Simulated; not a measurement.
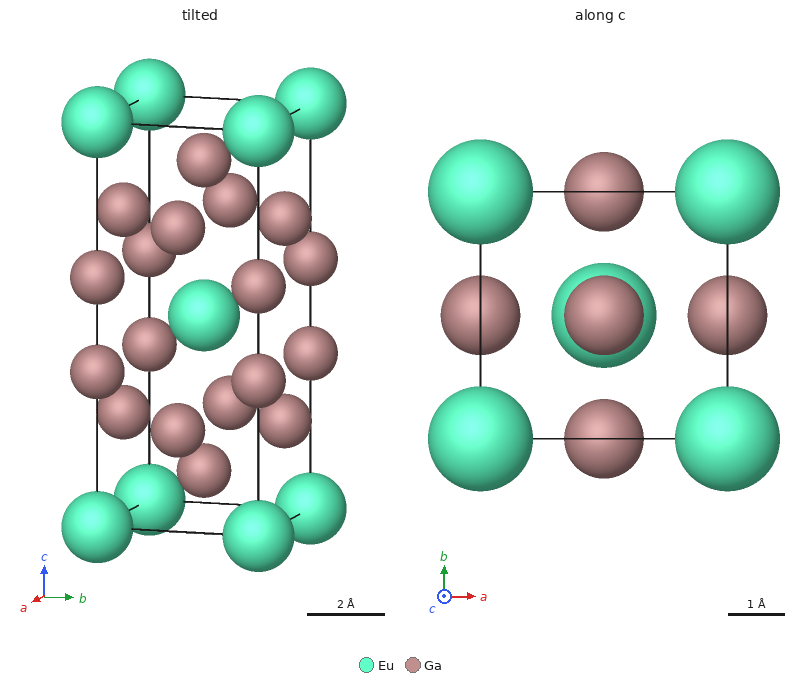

A spheres-only rendering, viewed slightly off an axis and along the c axis. The parallelepiped is the conventional unit cell.

EuGa4, space group I4/mmm (No. 139), a = 4.441 Å, b = 4.441 Å, c = 10.778 Å, α = 90.00°, β = 90.00°, γ = 90.00°. The initial geometry was a structure type known for this compound. Earlier steps of the study, as a rule a relaxation of our own, may have changed the cell and positions, so they can lie some per cent off the listed ones. A calculation with the program used it as input.

This one geometry was computed with an electronic-structure code (DFT, plane waves, PAW) at five levels of theory: PBE+U (U_eff = 3.00 eV on Eu f), PBE+U (U_eff = 2.00 eV on Eu f), PBE+U (U_eff = 6.00 eV on Eu f), PBE+U with spin-orbit coupling (U_eff = 6.00 eV on Eu f) and PBE+U (U_eff = 5.00 eV on Eu f).

### How does the band gap change with the level of theory?

All levels give a metal.

### Collect the results in a table.

| level | cutoff (eV) | k-mesh of the run's cell | gap (eV) | pressure (GPa) | absolute moment (μB/atom) |
| --- | --- | --- | --- | --- | --- |
| PBE+U (U_eff = 3.00 eV on Eu f) | 420 | 8×8×8 | metal | -0.4 | 1.44 |
| PBE+U (U_eff = 2.00 eV on Eu f) | 420 | 8×8×8 | metal | -0.6 | 1.43 |
| PBE+U (U_eff = 6.00 eV on Eu f) | 420 | 8×8×8 | metal | 0.0 | 1.44 |
| PBE+U with spin-orbit coupling (U_eff = 6.00 eV on Eu f) | 420 | 8×8×8 | metal | -0.1 | 1.43 |
| PBE+U (U_eff = 5.00 eV on Eu f) | 420 | 8×8×8 | metal | -0.1 | 1.44 |

Gaps are taken on the k-mesh, the band path or extra points of each run.

Cost: 5 timed runs behind this (inputs of 5 atoms) took 11 to 81 s of wall time each (median 18 s), on 4 threads of Arm Neoverse V2. Among them: PBE+U single point (3 runs), 11 to 18 s each; PBE+U single point with spin-orbit coupling, 81 s. Launch command: `dft run input.yaml --threads 4 --pin off --max-ram 7168MiB --backend cpu --events-out ev --progress --plain --runs-dir out`. The times give a sense of scale, and aren't a controlled comparison. The hosts were shared with other jobs. The program was a development build.
